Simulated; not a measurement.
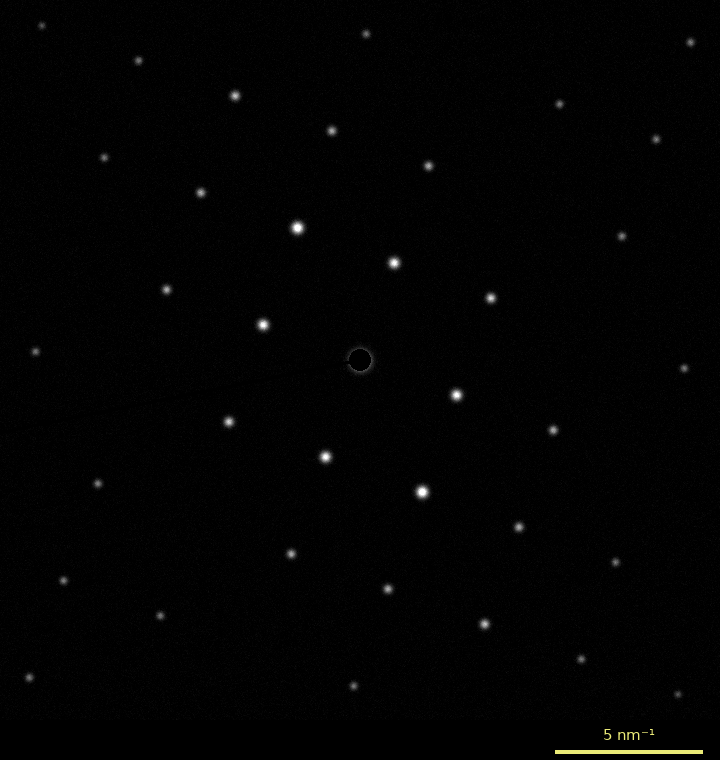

Simulated selected-area electron diffraction pattern (200 kV, kinematic approximation, thin crystal, B = 0.3 Å² for all atoms).

It belongs to GdN, space group P6_3mc (No. 186), a = 4.022 Å, c = 4.988 Å (hexagonal axes). Structure: the end point of a relaxation with the program, DFT PBEsol, scalar-relativistic, plane waves, PAW; the starting structure was generated, so it need not be a known form of this composition.

```
Gd N
1.0
     4.02172    0.00000    0.00000
    -2.01086    3.48291    0.00000
     0.00000    0.00000    4.98810
Gd N
2 2
Direct
  0.66667 0.33333 0.05161
  0.33333 0.66667 0.55161
  0.66667 0.33333 0.57359
  0.33333 0.66667 0.07359
```

Determine the zone axis from the geometry of the pattern.

The spots form a centred rectangular net (close to square) with both shortest vectors at d = 2.86 Å, 89.5° apart. They index as 0 1 -1 and -1 1 1, so the zone axis is [211] (or an equivalent direction of <211>).

Which reflections of this zone are missing, and why?

A glide plane extinguishes reflections such as 1 1 -3, 2 -1 -3; reflections such as 0 3 -3, 3 -3 -3 are allowed by the space group but vanish because the atoms sit on special positions. In a thicker crystal double diffraction can put intensity into those places emptied by glide planes or screw axes that lie on the net of the visible spots, but never into those emptied by centring.

List the strongest reflections.

Strongest reflections with d > 0.88 Å, one of each family (|F|² from tabulated Gaussian fits of the electron scattering factors, times a small damping for the curvature of the Ewald sphere):

```
    hkl  d (Å)  I (strongest = 100)
 1 -2 0  2.011                  100
1 -1 -1  2.856                   58
 1 0 -2  2.028                   25
 2 -4 0  1.005                   19
2 -3 -1  1.273                   13
2 -2 -2  1.428                   12
```

Run time: the PBEsol cell relaxation behind this (4 atoms in its input) took 4.2 min of wall time on 4 threads (processor not recorded). The program was a development build.
